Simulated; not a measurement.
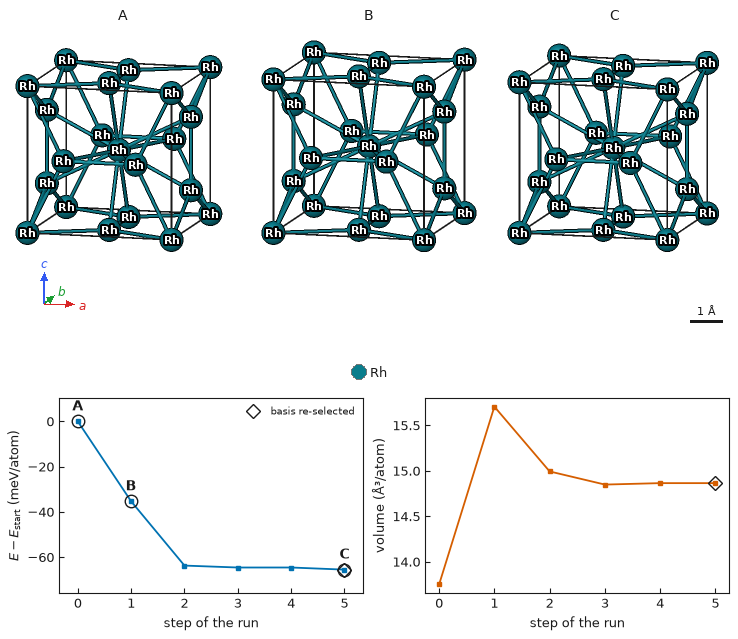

Frames of a relaxation of crystalline Rh (a generated structure, set up in Pm-3n), marked on the history of the run. A ball-and-stick model of the cell of the calculation, seen slightly off an axis.

Phase: A15.

Theory: DFT, RPBE, plane waves (420 eV) with PAW, scalar-relativistic.

The input:
```yaml
crystal:
  lattice:
    - [4.7916057449, 0.0, 0.0]
    - [0.0, 4.7916057449, 0.0]
    - [0.0, 0.0, 4.7916057449]
  atoms:
    - { symbol: Rh, position: [0.0, 0.0, 0.0] }
    - { symbol: Rh, position: [0.5, 0.5, 0.5] }
    - { symbol: Rh, position: [0.25, 0.0, 0.5] }
    - { symbol: Rh, position: [0.75, 0.0, 0.5] }
    - { symbol: Rh, position: [0.5, 0.25, 0.0] }
    - { symbol: Rh, position: [0.5, 0.75, 0.0] }
    - { symbol: Rh, position: [0.0, 0.5, 0.25] }
    - { symbol: Rh, position: [0.0, 0.5, 0.75] }
hamiltonian:
  xc: rpbe
  pseudopotentials:
    kind: paw
    paw:
      Rh: "pseudopotentials/Rh.paw"
basis:
  ecutwfc: 420
  fft_grid_basis: typed
kpoints:
  mp_grid: { grid: [6, 6, 6], shift: [0, 0, 0] }
magnetization:
  spin_polarized: false
scf:
  occupations: { method: fermi_dirac, width: 0.1 }
relax:
  max_steps: 60
  f_tol: 0.01
  cell: {}
output:
  write_density: true
  write_potential: true
  elf: true
  volumetric_format: npy
```

Launched with:
```bash
dft run input.yaml --threads 4 --pin off --max-ram 8192MiB --backend cpu --events-out ev --progress --plain --runs-dir out
```

Describe the path.

Over 4 accepted moves (5 points after the start) the energy falls by 65.5 meV per atom. All forces vanish by symmetry, so only the cell relaxes. Pressure: 20.44 GPa at the start and −0.03 GPa at the end. At 1 point the geometry stayed and the basis and grid were re-selected for the new cell (energy shift of 0.9 meV per atom at most each time). No atom moves by more than 0.005 Å relative to the cell. The drawn cell changes as follows: a = b = c 4.792 → 4.918 Å (+2.6 %); the volume changes by +8.1 %. Some distances before and after: Rh1–Rh3 2.679 → 2.749 Å, Rh3–Rh4 2.396 → 2.459 Å. The space group stays Pm-3n (No. 223). Cost: 18 s on 4 threads of Arm Neoverse V1, on a shared host, peak memory 0.59 GiB. Energy changes below include the shifts from bases selected anew. From step 0 to 1: volume +14.2 %, energy −35.3 meV per atom. From step 1 to 5: volume −5.4 %, energy −30.2 meV per atom.

```tsv
step	E − E(0), meV/atom	pressure, GPa	volume, Å³/atom	note
0	0.00	20.44	13.752	
1	-35.31	-10.26	15.707	
2	-63.70	-1.81	14.994	
3	-64.55	0.23	14.850	
4	-64.55	0.00	14.866	
5	-65.49	-0.03	14.866	same geometry, new basis
```
